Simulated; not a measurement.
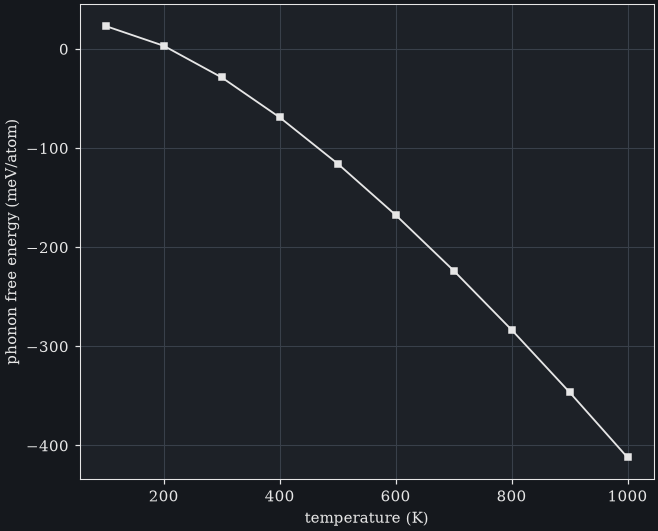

The plot gives the computed phonon free energy against temperature.

Method: plane-wave density functional theory, PAW datasets, Gaussian smearing 0.15 eV: harmonic lattice thermodynamics at fixed volume from displacements in the supercell given; kB is Boltzmann's constant. Level: PBEsol, no spin polarisation.

For which of these solids was it computed?
A. HfOs, Pm-3m (No. 221), 16.7 Å³/atom
B. YbB₂, P6/mmm (No. 191), 11.2 Å³/atom
C. YbTl₃, Pm-3m (No. 221), 26.0 Å³/atom

Answer. A, HfOs: phonon free energy from −412 meV/atom to 23 meV/atom. The others give: YbB₂, phonon free energy from −202 meV/atom to 70 meV/atom; YbTl₃, phonon free energy from −646 meV/atom to −4 meV/atom.

For HfOs, limits of the calculation: a metal or a gap under 0.1 eV, low and unstable modes depend on mesh and smearing.

For YbB₂, limits of the calculation: a metal or a gap under 0.1 eV, low and unstable modes depend on mesh and smearing.

For YbTl₃, limits of the calculation: a metal or a gap under 0.1 eV, low and unstable modes depend on mesh and smearing.

Run times: 3 timed runs behind this (PBEsol phonon) took 3.2 to 19 min of wall time each, on 4 threads of various AMD EPYC and Intel Xeon processors. Launch command: `dft run input.yaml --threads 4 --pin off --max-ram 8192MiB --backend cpu --events-out ev --progress --plain --runs-dir out`. The hosts were shared with other jobs. The program was a development build.
